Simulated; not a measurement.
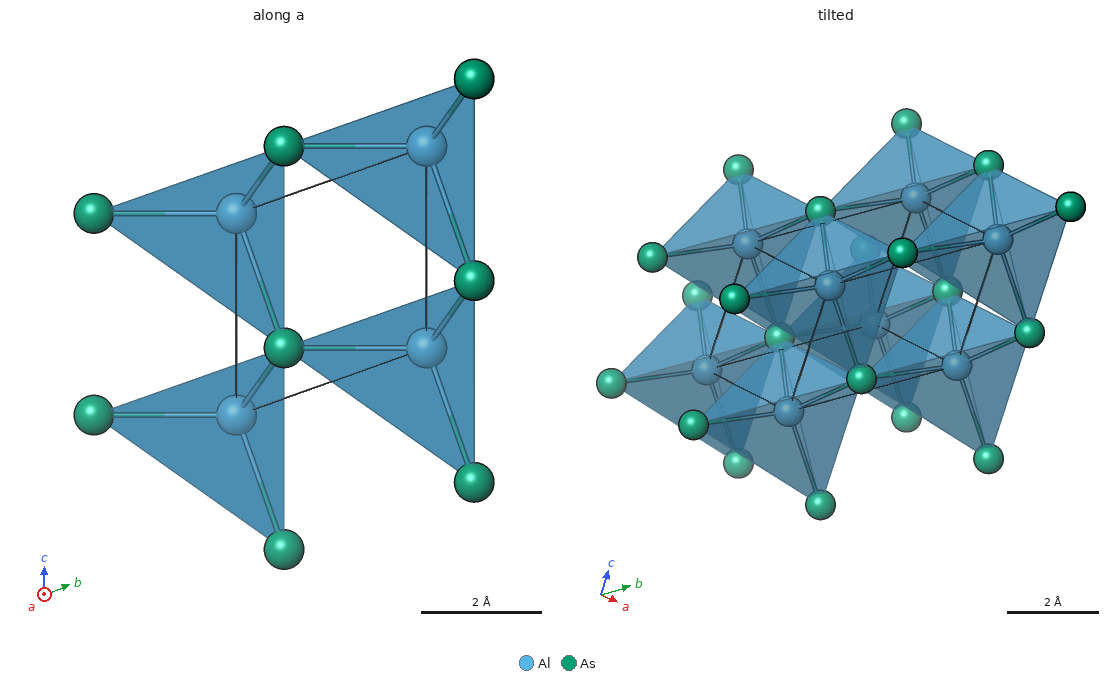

The figure gives a polyhedral picture of the atoms, viewed along the a axis and slightly off an axis. The wireframe shows the simulation cell. A few atoms beyond the faces are included.

Here is the input:
```yaml
crystal:
  lattice:
    - [0.0, 2.7537568985, 2.7537568985]
    - [2.7537568985, 0.0, 2.7537568985]
    - [2.7537568985, 2.7537568985, 0.0]
  atoms:
    - { symbol: Al, position: [0.0, 0.0, 0.0] }
    - { symbol: As, position: [0.25, 0.25, 0.25] }
kpoints:
  mp_grid: { grid: [6, 6, 6] }
hamiltonian:
  xc: r2scan
scf:
  occupations: { method: fixed }
dielectric: {}
```
Run as:
```sh
dft run input.yaml --threads 2 --pin off --max-ram 20275MiB --backend cpu --events-out ev --progress --plain --runs-dir out
```

The numbers come from DFT, r2SCAN, plane waves, PAW, using plane waves up to 500 eV, a 6×6×6 sampling of the Brillouin zone, no spin polarisation.

> Is the electronic structure metallic or gapped?

A semiconductor at this level, with a gap of 1.66 eV, indirect; the smallest direct gap is 3.43 eV.

> Estimate ε∞.

ε∞ averages 7.9.

It derives from a structure type filled with these elements by a generator (whether the compound takes this form wasn't checked). The cell was then strained or its atoms displaced on purpose. It was run through an electronic-structure code as a DFT input.

The run behind this (2 atoms in its input) took 21 s on 2 threads of AMD EPYC 7R13 (Zen 3), with a peak memory of 0.93 GiB. The host was shared, and the program was a development build.
